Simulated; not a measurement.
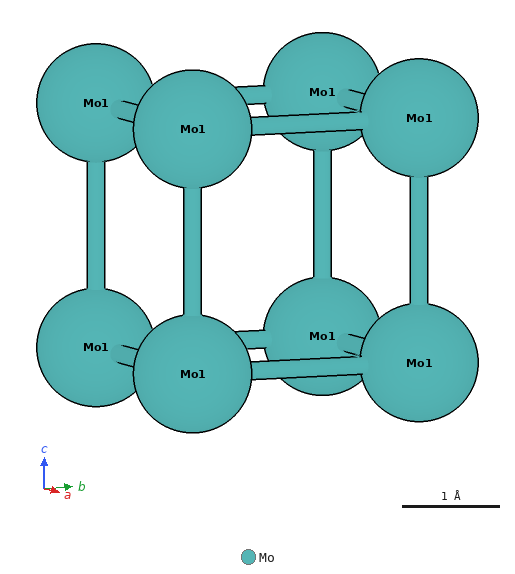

Fig. 1: The starting structure (ball-and-stick view of the cell of the calculation, seen slightly off an axis; atoms are numbered from 1 in the order of the input). An atom can appear more than once, as a periodic image. Near neighbours in the periodic cell (some may lie outside the picture): Mo has 6 Mo at 2.55 Å.

# Run report: Mo, geometry relaxation

Mo (Pm-3m, 1 atom in the cell), computed with DFT, PBEsol, PAW with the program's default frozen-core files, scalar-relativistic, no spin polarisation.

The structure was built on a prototype by a generator; it need not be a known phase. It belongs to a series of runs on one base structure; here: cell relaxed at zero pressure. Figures and captions count atoms from 1; the log counts them from 0 in places.

## Log
```
Engine: dft, aarch64-unknown-linux-gnu
Pseudopotentials: kind: paw
Pseudopotential: Mo, paw, valence charge 14, recommended cutoff 420 eV (normal), Mo.paw
Functional definition: PBEsol
  exchange = pbesol_x
  correlation = pbesol_c
Crystal: 1 atoms, lattice volume = 16.584 Å³
Basis set: ecut = 420 eV, 341 PW (Γ), exchange–correlation on 36×36×36 points (8 copies of the dense FFT grid, shifted against one another)
Bands: 11, of which v1, the nominal top of the filled ones, is band 7 counted from 1 (6 counted from 0)
Symmetry: 48 space group operations
Space group: Pm-3m (ITA 221), of the structure as read, at distance tolerance 2.6e-5 Å
k-points: 120 of 3375
Non-local potential: Mo, projectors of the file, l = 0: 3, l = 1: 2, l = 2: 2, l = 3: 1
PAW form: soft (Blöchl's): semilocal exchange-correlation on the pseudo side does not see the compensation charge
PAW frozen core: Mo, regenerated for the run's functional, and the local potential with it (the file was generated under x = pbe(κ = 0.804, μ = 0.2195149727645171), c = pbe(β = 0.06672455060314922))
PAW one-centre angular grid: Mo, 590 points (default); XC on 64 Gauss nodes
Initial density: superposition of atomic densities (neutral atoms: chi_scale 0, normalization atom), corrected by the library's trained network
Initial wavefunctions: pseudopotential atomic-orbital guess
Functional: x = pbesol(κ = 0.804, μ = 0.12345679012345678), c = pbesol(β = 0.046)
SCF iter   1: F=—  HF=-4896.271470 eV  |F-HF|=—  |Δ(HF+E_count)|=         —  Δρ=5.65e-3  dr2=4.25e-3  ethr=1.77e-3  ⟨swp⟩=5.0  Hψ=7760  notcnv=0
preconditioner: auto → none  [metal: Δε(μ)=0.006 eV  Ē_g=7.711 eV  σ=0.100 eV  W_gap=0.01  n_scr=6 (ndim 8)  ℏωp=22.3 eV  f_vac=0.000  D(μ)=1.28/eV (n_scr^D=18)  sad-step TF]
SCF iter   2: F=—  HF=-4896.270436 eV  |F-HF|=—  |Δ(HF+E_count)|=   1.03e-3  Δρ=2.86e-3  dr2=9.33e-4  ethr=3.03e-5  ⟨swp⟩=1.9  Hψ=2557  notcnv=0
SCF iter   3: F=—  HF=-4896.270308 eV  |F-HF|=—  |Δ(HF+E_count)|=   1.28e-4  Δρ=3.12e-4  dr2=1.05e-5  ethr=6.66e-6  ⟨swp⟩=2.1  Hψ=1665  notcnv=0
SCF iter   4: F=—  HF=-4896.270320 eV  |F-HF|=—  |Δ(HF+E_count)|=   1.20e-5  Δρ=2.82e-5  dr2=1.12e-7  ethr=7.47e-8  ⟨swp⟩=2.1  Hψ=1788  notcnv=0
iter 5 did not close the SCF: its close was put off for the readings that it lacked (scf_convergence_deferred on its scf_iter line)
SCF iter   5: F=-4896.270320 eV  HF=-4896.270320 eV  |F-HF|=1.88e-9  |Δ(HF+E_count)|=   2.24e-8  Δρ=5.39e-6  dr2=2.58e-9  ethr=8.03e-10  ⟨swp⟩=2.3  Hψ=2155  notcnv=0
SCF iter   6: F=-4896.270320 eV  HF=-4896.270320 eV  |F-HF|=0.00e0  |Δ(HF+E_count)|=   1.08e-9  Δρ=2.08e-7  dr2=1.68e-12  ethr=1.84e-11  ⟨swp⟩=4.2  Hψ=6490  notcnv=0
SCF 1 converged in 6 iterations: F = -4896.270320 eV  dr2 = 1.68e-12
  greatest PAW one-centre occupation: 0.999 electrons in one spin orbital (limit 2), on the Mo atom at site 0 (counted from 0), in its partial waves of l = 0
relax step   1: F+E_penalty+E_count = -4896.27032009 eV  Δ(F+E_penalty+E_count) = +0.000e0 eV  max|allowed force component| = 0.000e0 eV/Å  Δτ_max = 0.0000 Å  P = +5.306 GPa  Ω = 16.584 Å³  (6 SCF iters, accepted)
Crystal: 1 atoms, lattice volume = 17.337 Å³
Initial density: handed on by an earlier stage of this run
Initial wavefunctions: those handed on with the density
iter 1 solved again at ethr=1.43e-6 eV; its pass at ethr=3.10e-3 eV (dr2=2.00e-4 eV) is discarded
SCF iter   1: F=—  HF=-4896.272642 eV  |F-HF|=—  |Δ(HF+E_count)|=         —  Δρ=1.87e-3  dr2=1.80e-4  ethr=1.43e-6  ⟨swp⟩=2.3  Hψ=10174  notcnv=0
preconditioner: auto → none  [metal: Δε(μ)=0.014 eV  Ē_g=7.363 eV  σ=0.100 eV  W_gap=0.04  n_scr=6 (ndim 8)  ℏωp=21.8 eV  f_vac=0.000  D(μ)=1.35/eV (n_scr^D=18)]
SCF iter   2: F=—  HF=-4896.272769 eV  |F-HF|=—  |Δ(HF+E_count)|=   1.27e-4  Δρ=8.81e-4  dr2=3.72e-5  ethr=1.29e-6  ⟨swp⟩=1.6  Hψ=1659  notcnv=0
SCF iter   3: F=—  HF=-4896.272834 eV  |F-HF|=—  |Δ(HF+E_count)|=   6.52e-5  Δρ=1.83e-4  dr2=4.61e-6  ethr=2.65e-7  ⟨swp⟩=2.3  Hψ=1728  notcnv=0
SCF iter   4: F=-4896.272833 eV  HF=-4896.272833 eV  |F-HF|=3.31e-9  |Δ(HF+E_count)|=   9.19e-7  Δρ=1.94e-5  dr2=2.23e-8  ethr=7.14e-10  ⟨swp⟩=5.9  Hψ=7836  notcnv=0
SCF 2 converged in 4 iterations: F = -4896.272833 eV  dr2 = 2.23e-8
relax step   2: F+E_penalty+E_count = -4896.27283297 eV  Δ(F+E_penalty+E_count) = -2.513e-3 eV  max|allowed force component| = 0.000e0 eV/Å  Δτ_max = 0.0000 Å  P = -3.838 GPa  Ω = 17.337 Å³  energy of the carried Pulay correction = -1.186e-4 eV  (4 SCF iters, dr2 threshold 1.00e-7 eV, accepted)
Crystal: 1 atoms, lattice volume = 17.013 Å³
iter 1 solved again at ethr=3.12e-7 eV; its pass at ethr=3.10e-3 eV (dr2=4.37e-5 eV) is discarded
SCF iter   1: F=—  HF=-4896.276941 eV  |F-HF|=—  |Δ(HF+E_count)|=         —  Δρ=7.87e-4  dr2=3.05e-5  ethr=3.12e-7  ⟨swp⟩=3.3  Hψ=10058  notcnv=0
preconditioner: auto → none  [metal: Δε(μ)=0.007 eV  Ē_g=7.504 eV  σ=0.100 eV  W_gap=0.02  n_scr=6 (ndim 8)  ℏωp=22.1 eV  f_vac=0.000  D(μ)=1.32/eV (n_scr^D=18)]
SCF iter   2: F=—  HF=-4896.276975 eV  |F-HF|=—  |Δ(HF+E_count)|=   3.41e-5  Δρ=3.75e-4  dr2=6.64e-6  ethr=2.18e-7  ⟨swp⟩=1.0  Hψ=1320  notcnv=0
SCF iter   3: F=—  HF=-4896.276983 eV  |F-HF|=—  |Δ(HF+E_count)|=   8.14e-6  Δρ=6.31e-5  dr2=6.06e-7  ethr=4.74e-8  ⟨swp⟩=2.2  Hψ=1794  notcnv=0
SCF iter   4: F=-4896.276983 eV  HF=-4896.276983 eV  |F-HF|=6.63e-10  |Δ(HF+E_count)|=   1.59e-7  Δρ=9.44e-6  dr2=5.05e-9  ethr=7.14e-10  ⟨swp⟩=7.9  Hψ=7163  notcnv=0
SCF 3 converged in 4 iterations: F = -4896.276983 eV  dr2 = 5.05e-9
relax step   3: F+E_penalty+E_count = -4896.27698298 eV  Δ(F+E_penalty+E_count) = -4.150e-3 eV  max|allowed force component| = 0.000e0 eV/Å  Δτ_max = 0.0000 Å  P = -0.155 GPa  Ω = 17.013 Å³  energy of the carried Pulay correction = -6.817e-5 eV  (4 SCF iters, dr2 threshold 1.00e-7 eV, accepted)
Crystal: 1 atoms, lattice volume = 17.000 Å³
iter 1 solved again at ethr=5.87e-10 eV; its pass at ethr=3.10e-3 eV (dr2=8.22e-8 eV) is discarded
SCF iter   1: F=—  HF=-4896.276979 eV  |F-HF|=—  |Δ(HF+E_count)|=         —  Δρ=3.65e-5  dr2=6.00e-8  ethr=5.87e-10  ⟨swp⟩=3.3  Hψ=9685  notcnv=0
preconditioner: auto → none  [metal: Δε(μ)=0.008 eV  Ē_g=7.511 eV  σ=0.100 eV  W_gap=0.02  n_scr=6 (ndim 8)  ℏωp=22.1 eV  f_vac=0.000  D(μ)=1.32/eV (n_scr^D=18)]
SCF iter   2: F=-4896.276991 eV  HF=-4896.276991 eV  |F-HF|=2.01e-8  |Δ(HF+E_count)|=   1.27e-5  Δρ=1.79e-5  dr2=1.33e-8  ethr=4.28e-10  ⟨swp⟩=5.9  Hψ=6598  notcnv=0
SCF 4 converged in 2 iterations: F = -4896.276991 eV  dr2 = 1.33e-8
relax step   4: F+E_penalty+E_count = -4896.27699136 eV  Δ(F+E_penalty+E_count) = -8.372e-6 eV  max|allowed force component| = 0.000e0 eV/Å  Δτ_max = 0.0000 Å  P = +0.005 GPa  Ω = 17.000 Å³  energy of the carried Pulay correction = -6.607e-5 eV  (2 SCF iters, dr2 threshold 6.00e-8 eV, accepted)
Initial wavefunctions: pseudopotential atomic-orbital guess (no wavefunctions were taken with the density)
iter 1 solved again at ethr=3.64e-8 eV; its pass at ethr=3.10e-3 eV (dr2=5.09e-6 eV) is discarded
SCF iter   1: F=—  HF=-4896.277039 eV  |F-HF|=—  |Δ(HF+E_count)|=         —  Δρ=1.27e-4  dr2=1.02e-7  ethr=3.64e-8  ⟨swp⟩=3.1  Hψ=11587  notcnv=0
SCF iter   2: F=—  HF=-4896.277053 eV  |F-HF|=—  |Δ(HF+E_count)|=   1.40e-5  Δρ=6.31e-5  dr2=2.48e-8  ethr=7.32e-10  ⟨swp⟩=1.1  Hψ=1372  notcnv=0
SCF iter   3: F=—  HF=-4896.277054 eV  |F-HF|=—  |Δ(HF+E_count)|=   1.09e-7  Δρ=2.30e-6  dr2=7.15e-10  ethr=1.77e-10  ⟨swp⟩=1.0  Hψ=1320  notcnv=0
SCF iter   4: F=—  HF=-4896.277054 eV  |F-HF|=—  |Δ(HF+E_count)|=  1.96e-10  Δρ=5.26e-7  dr2=1.79e-11  ethr=5.10e-12  ⟨swp⟩=2.4  Hψ=2116  notcnv=0
SCF iter   5: F=-4896.277054 eV  HF=-4896.277054 eV  |F-HF|=9.09e-13  |Δ(HF+E_count)|=  1.82e-12  Δρ=9.50e-8  dr2=4.83e-13  ethr=1.00e-12  ⟨swp⟩=5.0  Hψ=4712  notcnv=0
SCF 5 converged in 5 iterations: F = -4896.277054 eV  dr2 = 4.83e-13
relax step   5: F+E_penalty+E_count = -4896.27705356 eV  Δ(F+E_penalty+E_count) = -6.221e-5 eV  max|allowed force component| = 0.000e0 eV/Å  Δτ_max = 0.0000 Å  P = +0.002 GPa  Ω = 17.000 Å³  stress off target by 2.21e-3 GPa  SCF on the basis re-selected at this cell (its energy is not comparable with the rows above)  (5 SCF iters)
```

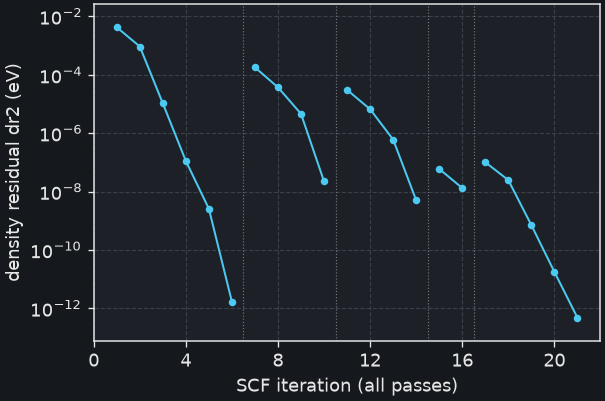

Fig. 2: Convergence of the self-consistent field: density residual dr2 against the SCF iteration. The dotted lines part the SCF passes of the relaxation: geometry steps, rejected trials and re-solves on a re-selected basis. The 5 passes take 2 to 6 iterations each, 21 in all.

```
basis re-selected at this cell: Δ(F+E_penalty+E_count) = -6.221e-5 eV, ΔP = -0.003 GPa vs the last step (what re-selecting the basis moved, of the pressure what is left beyond the Pulay correction that the steps carried, after the strain that the cell walked since its last selection, with what the two solves' SCF thresholds leave and, on support functions, any second-order correction that the steps lacked; it is no measure of the basis error at this ecutwfc). This SCF's stress stands 2.21e-3 GPa from its target on what of the cell is left free (relax.cell.stress_tol is 5.00e-2 GPa) and its largest allowed force component is 0.00e0 eV/Å (relax.f_tol is 5.00e-3 eV/Å): within both
SCF converged after 5 iterations
Free energy (F): -4896.277054 eV
Harris-Foulkes:  -4896.277054 eV  (|F-HF|=9.09e-13)
Internal energy: -4896.235689 eV  (E = F + TS)
E sigma→0 (E₀):  -4896.256371 eV
Entropy (-TS):   -0.041364 eV (-41.364 meV/atom)
Fermi energy:    18.847887 eV
--- Per-component energies (eV) ---
  E_band       = -82.311263
  E_kinetic    = 442.341902
  E_local      = -906.715672  (includes V_loc(G=0)·N_el)
  E_nonlocal   = 147.074801
  E_hartree    = 304.599404
  E_xc         = -181.904301
  E_vxc        = -227.839686  (∫ρ·V_xc dr)
  E_paw        = -3144.673774  (= ΣΔE_a)
  E_vpaw       = -146.371442  (= ΣTr[D̂ρ^β])
  E_aug_tail   = 0.000039  (compensation charges beyond the density's cutoff)
  E_ewald      = -1557.167386
  E_core_change = 0.209299  (= ΣΔE_core)
  E_smearing   = -0.041364  (= −TS)
  E_closure    = 0.000000  (closes the sum)
  Σ components = -4896.277054   (vs F -4896.277054, Δ=0.00e0)
--- Forces (eV/Å), atoms counted from 1 ---
  atom   1  Mo     0.00000000    -0.00000000    -0.00000000
  max |Σ_I F_I| component: 2.05e-33 eV/Å
--- Stress (GPa, compression-positive) ---
        0.002208      -0.000000       0.000000
       -0.000000       0.002208       0.000000
        0.000000       0.000000       0.002208
  P = ⅓ Tr σ = 0.0022 GPa (0.022 kbar)
--- Band table (eV; the first three rows and the last of 120) ---
  k-point 0: bands = ["-42.1575", "-15.3679", "-15.3679", "-15.3679", "12.2459", "14.5396", "14.5396", "22.8933", "22.8933", "22.8933", "34.5007"]
  k-point 1: bands = ["-42.1480", "-15.4447", "-15.3614", "-15.3614", "12.3869", "14.5756", "14.7012", "22.6904", "22.6904", "22.9079", "33.8018"]
  k-point 2: bands = ["-42.1210", "-15.6583", "-15.3430", "-15.3430", "12.7657", "14.6792", "15.1937", "22.1610", "22.1610", "22.9492", "32.3066"]
  k-point 119: bands = ["-41.5138", "-16.5369", "-16.5347", "-16.5347", "14.9420", "15.0129", "15.0129", "25.2079", "25.2079", "26.6806", "31.5409"]
--- Relaxed structure (4 steps of the walk, 4 accepted, 1 SCFs on fresh bases) ---
  F+E_penalty+E_count = -4896.27705356 eV   max|allowed force component| = 0.000e0 eV/Å   (the final SCF, on the basis selected at the relaxed cell)
  cell:  # Å, volume = 16.9997 Å³
    - [2.5712686135925304, 5.777789833161707e-34, 8.345696425678021e-34]
    - [6.419766481290789e-35, 2.5712686135925304, 6.419766481290787e-35]
    - [8.345696425678021e-34, 6.419766481290787e-35, 2.5712686135925304]
  atoms:
    - { symbol: Mo, position: [0.0, 0.0, 0.0] }
```

## File v_z.tsv
```
# z_ang	v_es[eV]	v_tot[eV]
# format = dft-planar-average/11
# xc	pbesol
# density_cutoff_ev	1680
# datasets	Mo=:simpson_from_first_knot:soft:shift=-753884
# lattice	2.571268614	0.000000000	0.000000000
# lattice	0.000000000	2.571268614	0.000000000
# lattice	0.000000000	0.000000000	2.571268614
# sites	1
# site	42	0.000000000	0.000000000	0.000000000
0.000000	-6.096893e0	-2.219130e1
0.142848	-5.216428e0	-2.109619e1
0.285697	-2.671110e0	-1.791612e1
0.428545	1.236295e0	-1.302153e1
0.571393	5.969405e0	-7.104340e0
0.714241	1.076691e1	-1.147813e0
0.857090	1.480937e1	3.827113e0
0.999938	1.755689e1	7.159418e0
1.142786	1.900229e1	8.864701e0
1.285634	1.943797e1	9.365932e0
1.428483	1.900229e1	8.864701e0
1.571331	1.755689e1	7.159418e0
1.714179	1.480937e1	3.827113e0
1.857027	1.076691e1	-1.147813e0
1.999876	5.969405e0	-7.104340e0
2.142724	1.236295e0	-1.302153e1
2.285572	-2.671110e0	-1.791612e1
2.428420	-5.216428e0	-2.109619e1
```

## Trajectory as extended XYZ (Å, eV, eV/Å), 5 frames, from step=1 to step=5
```
1
Lattice="2.5502 0.0000 0.0000 0.0000 2.5502 0.0000 0.0000 0.0000 2.5502" Properties=species:S:1:pos:R:3:forces:R:3 step=1 energy=-4896.27032 pressure_GPa=5.31
Mo    0.0000    0.0000    0.0000    0.0000   0.0000   0.0000
1
Lattice="2.5882 0.0000 0.0000 0.0000 2.5882 0.0000 0.0000 0.0000 2.5882" Properties=species:S:1:pos:R:3:forces:R:3 step=2 energy=-4896.27283 pressure_GPa=-3.84
Mo    0.0000    0.0000    0.0000    0.0000   0.0000   0.0000
1
Lattice="2.5719 0.0000 0.0000 0.0000 2.5719 0.0000 0.0000 0.0000 2.5719" Properties=species:S:1:pos:R:3:forces:R:3 step=3 energy=-4896.27698 pressure_GPa=-0.15
Mo    0.0000    0.0000    0.0000    0.0000   0.0000   0.0000
1
Lattice="2.5713 0.0000 0.0000 0.0000 2.5713 0.0000 0.0000 0.0000 2.5713" Properties=species:S:1:pos:R:3:forces:R:3 step=4 energy=-4896.27699 pressure_GPa=0.01
Mo    0.0000    0.0000    0.0000    0.0000   0.0000   0.0000
1
Lattice="2.5713 0.0000 0.0000 0.0000 2.5713 0.0000 0.0000 0.0000 2.5713" Properties=species:S:1:pos:R:3:forces:R:3 step=5 energy=-4896.27705 pressure_GPa=0.00
Mo    0.0000    0.0000    0.0000    0.0000   0.0000   0.0000
```

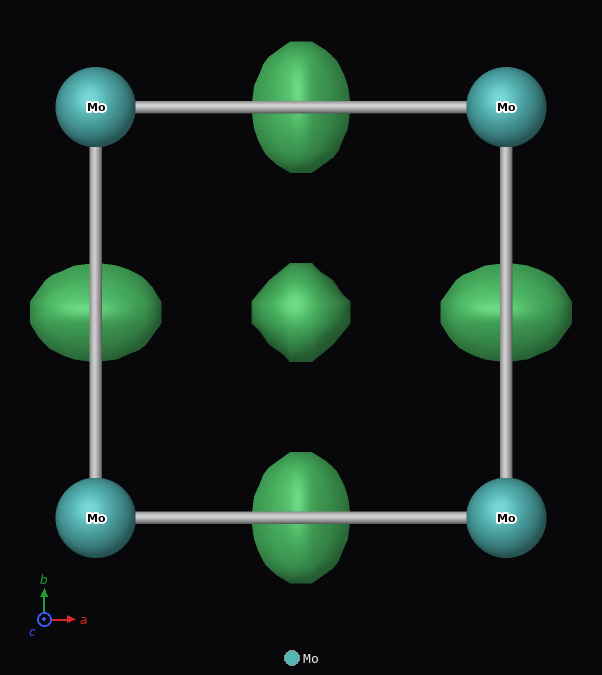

Fig. 3: Isosurface of the electron localisation function at 0.4 (green), seen along the c axis. Core shells and regions of very low density are left out. Sticks mark near contacts. The outline is the cell set on symmetry axes. Profiles from the grid: Mo–Mo (2.57 Å): the ELF is about 0.30 at the midpoint (no localised pair between them). In a PAW calculation such maps are meaningful between the atoms, not at the nuclei.

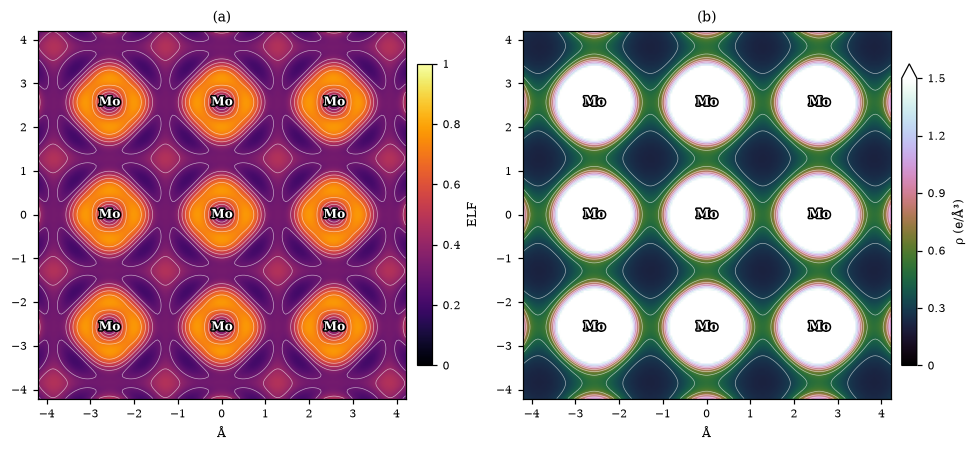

Fig. 4: (a) electron localisation function; (b) valence charge density (pseudo) on the (100) plane of the conventional cell. Mo–Mo (2.57 Å): ρ at the midpoint is about 0.51 e/Å³; the ELF is about 0.30 at the midpoint (no localised pair between them). Away from the nuclei the density in this plane falls to 0.21 e/Å³ at its lowest. The strong features right at Mo lie inside the PAW spheres (semicore, d or f shells) and say nothing about bonding.

This output came from the following input.

## Input file
```yaml
crystal:
  lattice:
    - [2.5501591596, 0.0, 0.0]
    - [0.0, 2.5501591596, 0.0]
    - [0.0, 0.0, 2.5501591596]
  atoms:
    - { symbol: Mo, position: [0.0, 0.0, 0.0] }
kpoints:
  mp_grid: { grid: [15, 15, 15] }
scf:
  occupations: { method: fermi_dirac, width: 0.1 }
hamiltonian:
  xc: pbesol
  pseudopotentials: { kind: paw }
output:
  forces: true
  stress: true
  write_density: true
  write_potential: true
  elf: true
  volumetric_format: npy
relax:
  f_tol: 0.005
  max_steps: 40
  cell: {}
```

Command:
```bash
dft run input.yaml --threads 1 --pin off --max-ram 2048MiB --backend cpu --events-out ev --progress --plain --runs-dir out
```

## Results in brief

- outcome: converged
- space group (tolerance 0.01 Å): Pm-3m (221)
- electrons treated: 14
- free energy: −4896.2771 eV
- Fermi energy: 18.848 eV
- pressure: 0.00 GPa
- final volume: 17.00 Å³
- largest force (length of the vector) at the end: under 0.001 eV/Å
- final cell: a = 2.571 Å, b = 2.571 Å, c = 2.571 Å, α = 90.00°, β = 90.00°, γ = 90.00°
- hardware: 1 thread of Arm Neoverse V1, 112 GiB of memory available, shared host
- wall time: 7.8 s
- peak memory: 0.29 GiB
